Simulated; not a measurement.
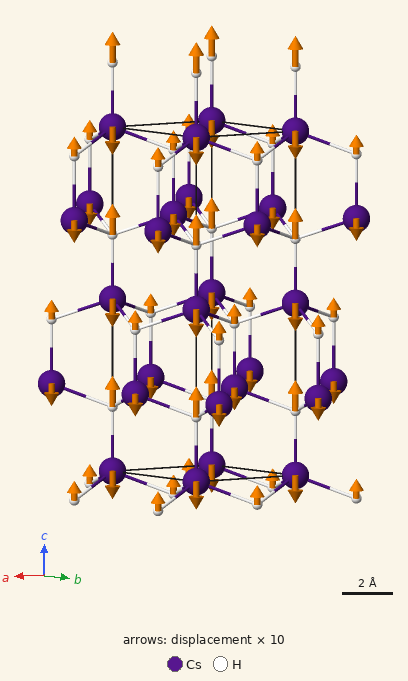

This is a relaxation of solid CsH (built on the 4H polytype type). The starting structure is drawn; orange arrows show the displacements (the part carried along by the change of the cell is left out), magnified 10 times.

Style: ball-and-stick. Shown: the cell of the calculation, from a free direction.

All numbers below come from an electronic-structure code, DFT, PBEsol, plane waves, PAW. Set-up: plane-wave cutoff 420 eV; k-point mesh 6 × 6 × 2; occupations fermi dirac; smearing width 0.03 eV; no spin polarisation; cell and atoms relaxed; force threshold 0.01 eV/Å; at most 120 steps.

> What happened in the run?

After 11 accepted moves (14 points after the start) the energy has fallen by 1.120 eV per cell of the calculation. Largest force component: 0.037 eV/Å at the start, 0.0047 eV/Å at the end. Pressure: 4.66 GPa at the start and −0.01 GPa at the end. The line search rejected the trial step at point 12 of the run, counted from 0. At 2 points the geometry stayed and the basis and grid were re-selected for the new cell (energy shift of 43.2 meV per cell of the calculation at most each time). The largest moves relative to the cell, 0.13 Å, are those of H atoms. Largest moves by element: H 0.13 Å, Cs 0.11 Å. The volume changes by +42.8 %, with a = b 4.284 → 4.985 Å (+16.4 %), c 13.990 → 14.745 Å (+5.4 %). Near-neighbour distances that change, for instance: Cs–H 2.623 → 3.004 Å, Cs–H 2.623 → 2.969 Å, Cs–H 2.623 → 2.936 Å. Among the angles between lasting bonds that change: H–Cs–H 109.5° → 103.8°, Cs–H–Cs 109.5° → 104.2°, Cs–H–Cs 109.5° → 114.5°. The space group stays P6_3mc (No. 186). Cost: 54 s on 4 threads of Intel(R) Xeon(R) Processor @ 2.50GHz (Skylake/Cascade Lake), with other jobs on the host, peak memory 0.65 GiB.
